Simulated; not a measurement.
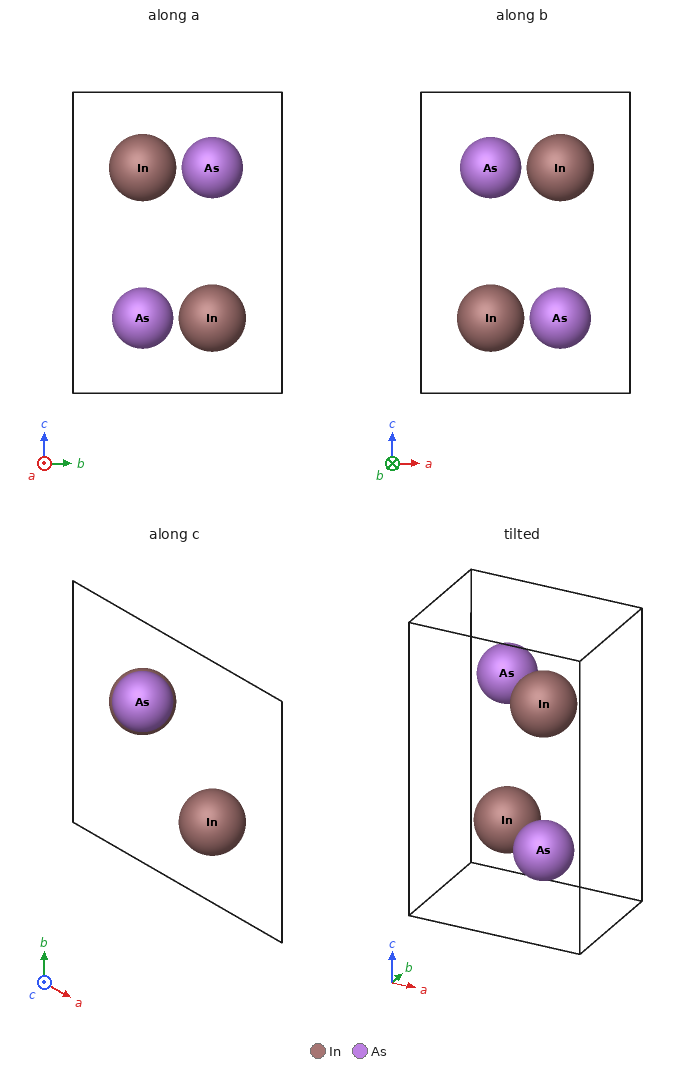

We look at a spheres-only model of the crystal along the a axis, along the b axis, along the c axis and slightly off an axis. The wireframe shows the conventional unit cell.

Lattice parameters: a = 4.7279 Å, b = 4.7279 Å, c = 5.8965 Å, α = 90.000°, β = 90.000°, γ = 120.000°.

### From the views, write a CIF with its space group and independent sites.

```cif
data_structure
_symmetry_space_group_name_H-M 'P 63/m m c'
_symmetry_Int_Tables_number 194
_cell_length_a 4.7279
_cell_length_b 4.7279
_cell_length_c 5.8965
_cell_angle_alpha 90.000
_cell_angle_beta 90.000
_cell_angle_gamma 120.000
_cell_volume 114.15
loop_
_atom_site_label
_atom_site_type_symbol
_atom_site_symmetry_multiplicity
_atom_site_Wyckoff_symbol
_atom_site_fract_x
_atom_site_fract_y
_atom_site_fract_z
_atom_site_occupancy
In1 In 2 c 0.3333 0.6667 0.2500 1
As1 As 2 d 0.6667 0.3333 0.2500 1
```

The cell started as a structure type filled with these elements by a generator (whether the compound takes this form wasn't checked). Relaxation method: unnamed code, DFT, PBE, plane waves, PAW.

Run time: the PBE relaxation behind this (4 atoms in its input) took 33 s of wall time on 2 threads (processor not recorded). The program was a development build.
